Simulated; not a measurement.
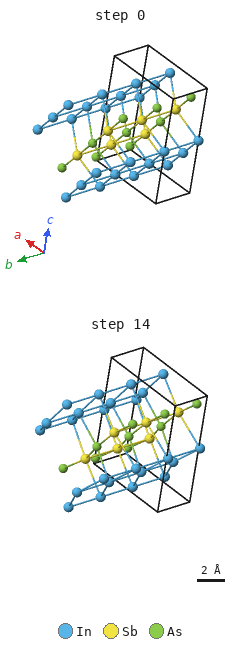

The structure of a crystal of In5Sb2As3 (a generated structure, set up in P2) (coarse preliminary run) before (top) and after (bottom) a relaxation, at one scale.

The picture is a ball-and-stick view of the cell of the calculation, repeated 1 × 3 × 1 with one cell outlined, seen from a free direction.

Computed with DFT PBE, scalar-relativistic, plane waves, PAW. Settings: plane-wave cutoff 420 eV; k-point mesh 2 × 6 × 2; occupations gaussian; smearing width 0.1 eV; no spin polarisation; cell and atoms relaxed; force threshold 0.04 eV/Å; at most 70 steps.

Describe what moved and what it gained.

The largest moves relative to the cell, 0.78 Å, are those of In atoms. By element the largest moves are In 0.78 Å, Sb 0.56 Å, As 0.45 Å. Cell: a 8.187 → 8.869 Å (+8.3 %), b 3.098 → 2.928 Å (−5.5 %), c 10.513 → 10.647 Å (+1.3 %), β 103.4° → 102.3°. Volume +4.2 %. Some distances before and after: As–Sb 2.949 → 3.515 Å, As–As 2.949 → 2.528 Å, In–Sb 2.942 → 3.258 Å, In–In 2.949 → 3.175 Å. Among the angles between lasting bonds that change: In–In–In 180.0° → 146.0°, In–In–In 180.0° → 151.4°, In–In–As 105.3° → 82.8°. The space group stays P2 (No. 3). Over 11 accepted moves (14 points after the start) the energy falls by 90.3 meV per atom. Largest force component: 0.48 eV/Å at the start, 0.037 eV/Å at the end. The pressure goes from 1.20 to 0.04 GPa. The line search rejected the trial steps at points 8, 10 of the run, counted from 0. The SCF was repeated once at an unchanged geometry on a basis and grid sized afresh for the cell, which shifted the energy by 0.3 meV per atom at most.

Limits of the set-up: the k-point mesh may be coarse for a cell with partly filled bands.

Cost: the PBE cell relaxation behind this (10 atoms in its input) needed 4.5 min of wall time on 4 threads of Arm Neoverse N1, with a peak memory of 1.1 GiB. Launch command: `dft run input.yaml --threads 4 --pin off --max-ram 8192MiB --backend cpu --events-out ev --progress --plain --runs-dir out`. The host was shared, and the program was a development build.
